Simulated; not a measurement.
System: antifluorite-type Li2S, space group Fm-3m, 3 atoms in the primitive cell, relaxed with r2SCAN.

Space group Fm-3m (No. 225). a = 5.691 Å, b = 5.691 Å, c = 5.691 Å, α = 90.00°, β = 90.00°, γ = 90.00°
```
atom  site  symmetry       x       y       z
   S    4a      m-3m  0.0000  0.0000  0.0000
  Li    8c      -43m  0.2500  0.7500  0.7500
```

Method: PBE, built-in PAW set, no spin polarisation, no spin-orbit coupling, 8×8×8 k mesh, 420 eV cutoff.

Predict the main features of the band structure and density of states. The path is Γ–X–U|K–Γ–L–W–X.

A wide-gap semiconductor or insulator. The gap along this path is 3.39 eV and indirect, from the valence-band top at Γ to the conduction-band bottom at X; the smallest direct gap is 4.29 eV, at Γ. Three bands meet at the valence-band top at Γ: it is triply degenerate (spin aside). The direct gaps are 7.24 eV at W, 4.29 eV at Γ and 4.81 eV at X. Within the window shown, the tallest peak of the filled states lies 1.2 eV under the valence-band top, at about 3 states per eV and cell.

LDA, GGA and most meta-GGA functionals understate gaps. The cell was built by a generator and needn't be a form met in nature.

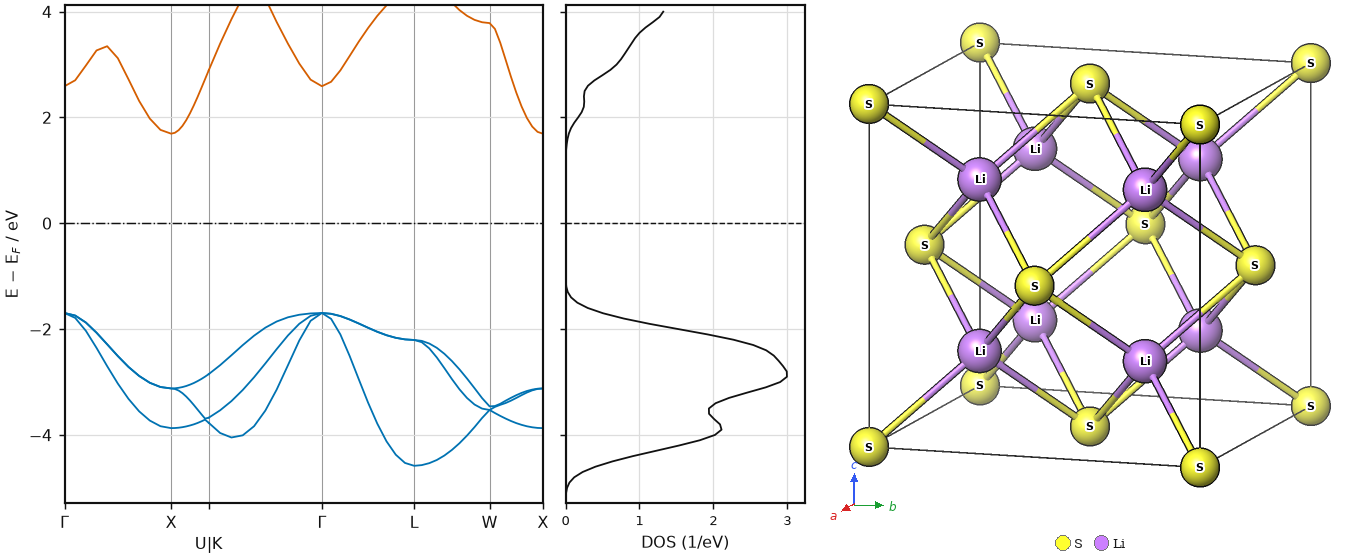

Band structure and density of states, beside the structure. Energies are counted from the Fermi level. The DOS curve is built from the levels of the k mesh with Gaussians 0.55 eV wide, which also blur the band edges; ripples of that width can come from the mesh.

Timing: the PBE band structure behind this (3 atoms in its input) took 0.77 s (wall time) on 2 threads of Arm Neoverse V2. Launch command: `dft run input.yaml --threads 2 --pin off --max-ram 2211MiB --backend cpu --events-out ev --progress --plain --runs-dir out`. The host was shared, so the time is rough. The program was a development build.
